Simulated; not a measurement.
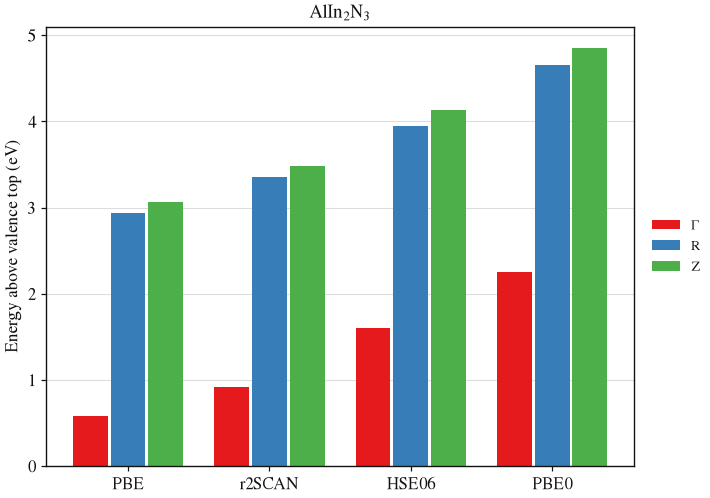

Lowest conduction level at each named k point, counted from the valence-band top at Γ, by several methods on one cell of AlIn₂N₃ (ordered alloy on zincblende lattice), space group Imm2 (No. 44), 6 atoms in the primitive cell, relaxed with r2SCAN; a = 5.87 Å, b = 5.87 Å, c = 5.87 Å, α = 146.73°, β = 59.89°, γ = 131.73°. All runs are without spin-orbit coupling and carry no moments. In reduced coordinates of the cell that was run, R is (0.5, −0.5, 0) and Z is (0.5, −0.5, 0.5). The cell is at 4 GPa in PBE.

### Does HSE06 shift these levels rigidly from PBE?

The shifts are +1.02 eV at Γ, +1.01 eV at R and +1.07 eV at Z, and at points that aren't plotted +1.28 eV (T), +1.22 eV (S), +1.07 eV (X), +1.27 eV (Y) and +1.32 eV (W): over the named points that both runs hold, a spread of 0.31 eV on a mean of 1.16 eV, so one shift describes them only roughly.

### How do the methods rank at Γ?

From low to high: PBE 0.58, r2SCAN 0.92, HSE06 1.60, PBE0 2.25 eV.

### Do the methods agree on which of these conduction levels is lowest?

Yes: all put it at Γ.

```
method  program  Γ (eV)  R (eV)  Z (eV)
   PBE  unnamed    0.58    2.94    3.06
r2SCAN  unnamed    0.92    3.35    3.48
 HSE06  unnamed    1.60    3.95    4.13
  PBE0  unnamed    2.25    4.65    4.85
```

Settings. PBE: built-in PAW set, 10×10×10 k mesh, 420 eV cutoff, Fermi-Dirac smearing of 0.02 eV. r2SCAN: built-in PAW set, 10×10×10 k mesh, 500 eV cutoff, fixed occupations. HSE06: built-in PAW set, 6×6×6 k mesh, 420 eV cutoff, fixed occupations. PBE0: built-in PAW set, 6×6×6 k mesh, 420 eV cutoff, fixed occupations.

The cell was built by a generator and needn't be a form met in nature. r2SCAN, HSE06 and PBE0: the PAW data sets were made with another functional. LDA, GGA and most meta-GGA functionals understate gaps. HSE06 and PBE0: the k mesh is thin for exact exchange. In reduced coordinates of the cell that was run, T is (0.5, 0, −0.5), S is (0.5, 0, 0), X is (0.277, −0.277, −0.277), Y is (0.306, 0.306, −0.306) and W is (0.75, −0.25, −0.25).

Wall-clock times with 6 atoms in the input: PBE band structure, 19 s; r2SCAN single point, 35 s; HSE06 single point, 6.8 min; PBE0 single point, 6.9 min. They ran on 4 threads of AMD EPYC (Zen 3). Launch command: `dft run input.yaml --threads 4 --pin off --max-ram 6451MiB --backend cpu --events-out ev --progress --plain --runs-dir out`. The times give a sense of scale, and aren't a controlled comparison. The hosts were shared, so the times are rough. The program was a development build.
